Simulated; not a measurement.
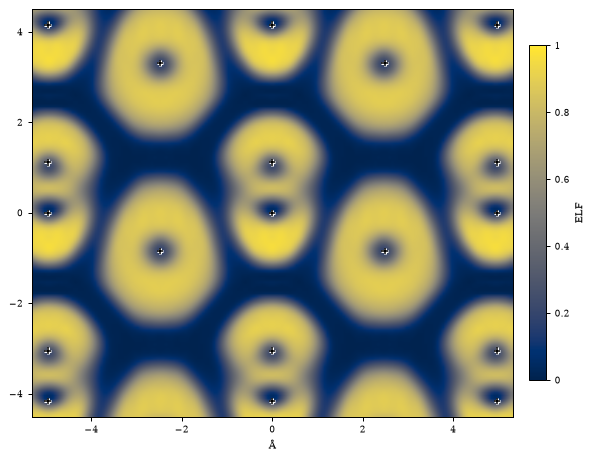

The electron localisation function on a plane through atoms (crosses mark nuclei in the plane).

These are results of DFT, PBEsol, plane waves, PAW, not measurements.

Candidates:
A. LaBi, a = 6.55 Å, b = 6.55 Å, c = 6.55 Å, α = 90.00°, β = 90.00°, γ = 90.00°. Space group Fm-3m; started from the wurtzite prototype, which need not be the ambient phase; changed on purpose from its base cell (shaken).
B. NClO, a = 4.97 Å, b = 4.97 Å, c = 4.16 Å, α = 90.00°, β = 90.00°, γ = 90.00°. Space group P4/nmm; a cell that goes back to a database of computed crystals (as listed there, or changed since), not necessarily the ambient phase; started from the LiBeP-129 prototype, which need not be the ambient phase.

### Which candidate gave the map?

Candidate B: NClO on the (010) plane of the conventional cell, which holds N, Cl and O. N–O (1.11 Å): the ELF peaks at about 0.80 between the atoms (inside overlapping PAW spheres, so only a guide): a multiple bond. N–Cl (2.63 Å): the ELF peaks at about 0.85 in the valence shell of Cl, 0.7 Å from its nucleus, and drops to about 0.15 between the two atoms.

Cost: of two timed runs behind this (PBEsol relaxation; inputs of 6 to 8 atoms), the shorter took 96 s of wall time and the longer 9.9 min, on 2 threads of Intel Xeon 6975P-C (Granite Rapids) or Intel Xeon Platinum 8488C (Sapphire Rapids). The hosts were shared with other jobs. The program was a development build.
